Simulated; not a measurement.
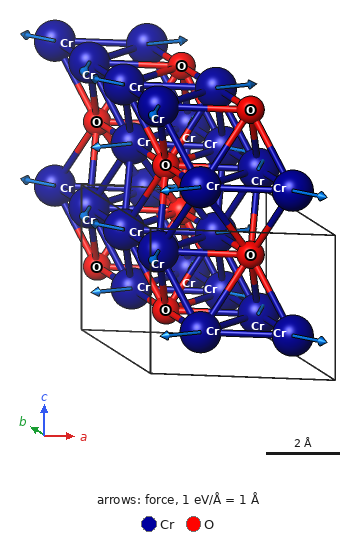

Starting geometry of crystalline Cr₃O (built on the Ni3Sn (D0_19)_194 type) (coarse preliminary run) with the computed forces as blue arrows. A ball-and-stick model of the cell of the calculation, repeated 1 × 2 × 2 with one cell outlined, seen slightly off an axis.

Case: Ni3Sn (D0_19) type (P6_3/mmc, No. 194).

Computed with DFT PBE, scalar-relativistic, plane waves, PAW. (plane-wave cutoff 420 eV; k-point mesh 6 × 6 × 4; occupations gaussian; smearing width 0.1 eV; no spin polarisation; cell and atoms relaxed; force threshold 0.04 eV/Å; at most 70 steps)

Is this structure relaxed? If not, where do the atoms go?

It isn't relaxed: the largest force vector, on Cr atoms, is 1.23 eV/Å. The atoms end up moving mostly along the starting forces (cosine between the two patterns 1.00). The largest moves relative to the cell, 0.074 Å, are those of Cr atoms. O stays in place. Cell: a = b 5.144 → 5.044 Å (−1.9 %), c 4.128 → 3.955 Å (−4.2 %). Volume −7.9 %. Near-neighbour distances that change, for instance: Cr–Cr 2.577 → 2.399 Å, Cr–Cr 2.545 → 2.414 Å, Cr–Cr 2.567 → 2.645 Å, Cr–O 2.572 → 2.523 Å. The space group stays P6_3/mmc (No. 194). Over 5 accepted moves (6 points after the start) the energy falls by 0.806 eV per cell of the calculation. Largest force component: 1.2 eV/Å at the start, 0.0085 eV/Å at the end. Pressure: −17.27 GPa at the start and −0.24 GPa at the end. The SCF was repeated once at an unchanged geometry on a basis and grid sized afresh for the cell, which shifted the energy by 10.6 meV per cell of the calculation at most.

Limits of the set-up: the k-point mesh may be coarse for a cell with partly filled bands.

Time and hardware: the PBE cell relaxation behind this (8 atoms in its input) took 28 s on one thread of Intel Xeon 6975P-C (Granite Rapids), with a peak memory of 0.45 GiB. Launch command: `dft run input.yaml --threads 1 --pin off --max-ram 2560MiB --backend cpu --events-out ev --progress --plain --runs-dir out`. The host was shared with other jobs. The program was a development build.
